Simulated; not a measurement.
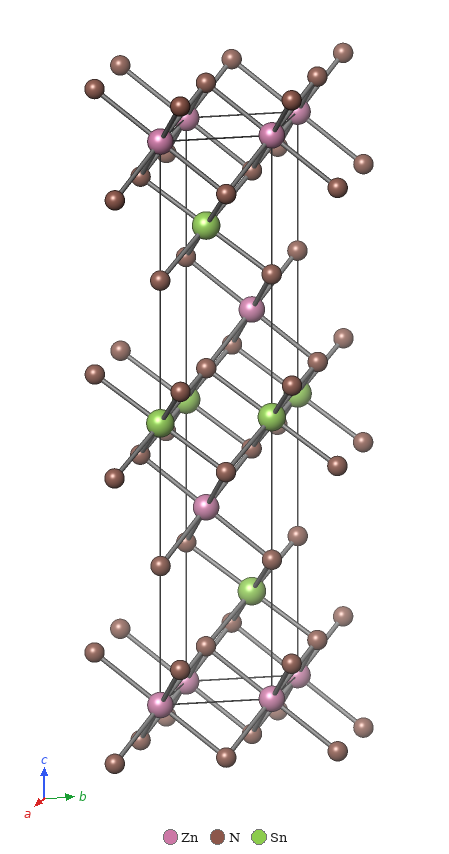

Shown here is a ball-and-stick view of the crystal, taken slightly off an axis. The outline marks the drawn cell (a repeat of the simulation cell). Some atoms of the next cells are drawn as well.

ZnSnN2, a = 3.168 Å, b = 3.099 Å, c = 15.449 Å, α = 90.00°, β = 90.00°, γ = 117.84°. Strictly the space group is P-1 (No. 2, within 0.01 Å). It is a distorted form of a rhombohedral (trigonal R) structure, space group R-3m (No. 166) within 0.25 Å: α-NaFeO₂ type. The model was built from a structure type filled with these elements by a generator (whether the compound takes this form wasn't checked). The cell was then strained or its atoms displaced on purpose. An electronic-structure calculation with the program was run on it.

This one geometry was computed with an electronic-structure code (DFT, plane waves, PAW) at three levels of theory: PBE, r2SCAN and HSE06. It was relaxed with r2SCAN and then strained.

**Which level gives the highest pressure at this volume, and what does that say about its equilibrium volume?**

Highest: PBE (6.8 GPa), which points to the largest equilibrium volume. Lowest, with the smallest volume: HSE06 (-1.3 GPa). Levels within 0.5 GPa of each other can't be told apart.

**How does the band gap change with the level of theory?**

PBE: a gap of 0.55 eV, indirect; r2SCAN: a gap of 1.04 eV, indirect; HSE06: a gap of 1.78 eV, indirect.

**Collect the results in a table.**

| level | cutoff (eV) | k-mesh of the run's cell | gap (eV) | pressure (GPa) |
| --- | --- | --- | --- | --- |
| PBE | 420 | 10×10×10 | 0.55 | 6.8 |
| r2SCAN | 500 | 10×10×10 | 1.04 | 0.3 |
| HSE06 | 420 | 6×6×6 | 1.78 | -1.3 |

Gaps are taken on the k-mesh, the band path or extra points of each run.

Wall-clock times with 4 atoms in the input: PBE single point, 37 s; r2SCAN single point, 73 s; HSE06 single point, 9.1 min. They ran on 2 threads (processor not recorded). Launch command: `dft run input.yaml --threads 2 --pin off --max-ram 2211MiB --backend cpu --events-out ev --progress --plain --runs-dir out`. The times give a sense of scale, and aren't a controlled comparison. The program was a development build.
